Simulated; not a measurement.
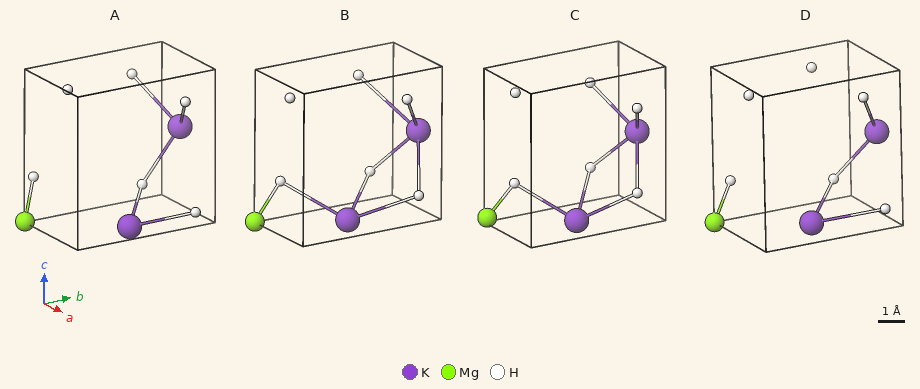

4 geometries from one relaxation of a crystal of K$_{2}$MgH$_{4}$ (built on the K2PdCl4-123 type type), in shuffled order. The picture is a ball-and-stick view of the cell of the calculation, reduced to other axes, seen from a free direction. Lengths and directions refer to the drawn axes.

Case: shaken.

Computed with an electronic-structure code, DFT, PBEsol, plane waves, PAW. (plane-wave cutoff 420 eV; k-point mesh 4 × 4 × 6; occupations fermi dirac; smearing width 0.05 eV; no spin polarisation; cell and atoms relaxed; force threshold 0.01 eV/Å; at most 120 steps)

**Put them in the order of the run, from the start to the converged end.**

C, B, D, A. They are steps 0, 5, 9, 21, at +0.949 eV per cell of the calculation, +0.342 eV per cell of the calculation, +0.111 eV per cell of the calculation relative to the last. The atom that moves furthest relative to the cell is an H atom (1.01 Å along [−3 −1 0]). By element the largest moves are H 1.01 Å, K 0.57 Å, Mg 0.19 Å. The drawn cell changes as follows: a 3.511 → 3.902 Å (+11.1 %), b 6.185 → 6.269 Å (+1.4 %), c 6.303 → 6.268 Å (−0.6 %), α 90.4° → 90.0°, β 90.2° → 90.0°, γ 91.4° → 90.0°; the volume changes by +12.1 %. Among the contacts that change: H–K 2.811 → 4.348 Å, H–K 2.849 → 4.349 Å, H–K 3.110 → 4.348 Å, K–K 3.511 → 3.902 Å. Bonds break, among them: H–K (2.81 → 4.35 Å). Among the angles between lasting bonds that change: H–K–H 108.4° → 160.1°, H–Mg–H 172.1° → 128.6°, K–H–Mg 92.4° → 129.2°. The space group (tolerance 0.01 Å) goes from P1 (No. 1) to P-4 (No. 81). The energy falls by 0.949 eV per cell of the calculation in 17 accepted moves (21 points after the start). Largest force component: 1.9 eV/Å at the start, 0.0022 eV/Å at the end. Pressure: 0.49 GPa at the start and 0.00 GPa at the end. The line search rejected the trial steps at points 12, 19 of the run, counted from 0. At 2 points the geometry stayed and the basis and grid were re-selected for the new cell (energy shift of 8.0 meV per cell of the calculation at most each time). The run took 66 s on 4 threads of Arm Neoverse V2 (shared host), peak memory 0.48 GiB.
